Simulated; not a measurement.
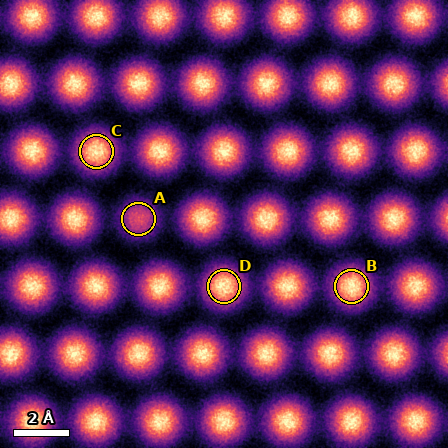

HAADF-like image of Mo (P6_3/mmc, No. 194) along [100]. Simulation: incoherent imaging, intensity Z^1.7 per atom, probe width 1.30 Å, thin sample. The probe carries 25 % of its weight in a tail 2.5 times as wide. Shot noise was added.

The sample is 3 repeats (8.1 Å) thick. One point defect was put into the perfect crystal, without relaxing the atoms around it. Brightness is counted from the darkest point of the image. Host structure: coordinates from a relaxation at fixed volume with DFT HSE06, scalar-relativistic, plane waves, PAW; the starting structure was generated, so it need not be a known form of this composition.

### Which ringed column holds the defect, and does it scatter more or less than its equals?

A; it scatters less. The column holds 3 atoms (Mo) through the sample, and one Mo atom is missing, so its peak drops to about 65 % of that of its equals.

Cost: the HSE06 fixed-volume relaxation behind this (2 atoms in its input) took 22 s of wall time on 4 threads (processor not recorded). The program was a development build.
